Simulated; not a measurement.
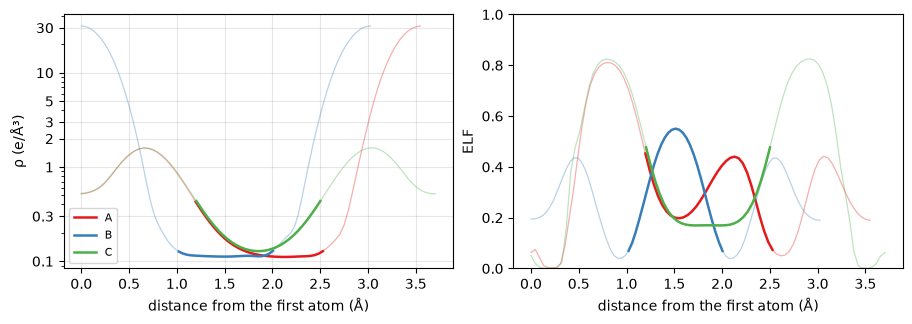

ThMg$_{2}$. Valence charge density (pseudo) and electron localisation function along straight lines between neighbouring atoms. Thin, pale parts lie inside the atomic spheres.

Space group Fd-3m; started from the MgCu2 prototype.

All numbers below come from DFT PBE, spin-orbit coupling, plane waves, PAW.

In a PAW calculation such maps are meaningful between the atoms, not at the nuclei.

### Which curve belongs to which contact (Mg–Mg, Th–Mg and Th–Th)? The first atom named is at distance zero.

Curve A: Th–Mg (3.55 Å): ρ at the midpoint is about 0.12 e/Å³; the ELF is about 0.25 at the midpoint; no localised pair shows between them. Curve B: Mg–Mg (3.03 Å): ρ is about 0.11 e/Å³ halfway; the ELF reaches about 0.55 near the midpoint. Curve C: Th–Th (3.71 Å): ρ at the midpoint is about 0.13 e/Å³; the ELF is about 0.15 at the midpoint: no localised pair shows between them.

Cost: the PBE single point with spin-orbit coupling behind this (6 atoms in its input) needed 30 s of wall time on 4 threads of Arm Neoverse N1, with a peak memory of 1.2 GiB. The host was shared, so the time is rough. The program was a development build.
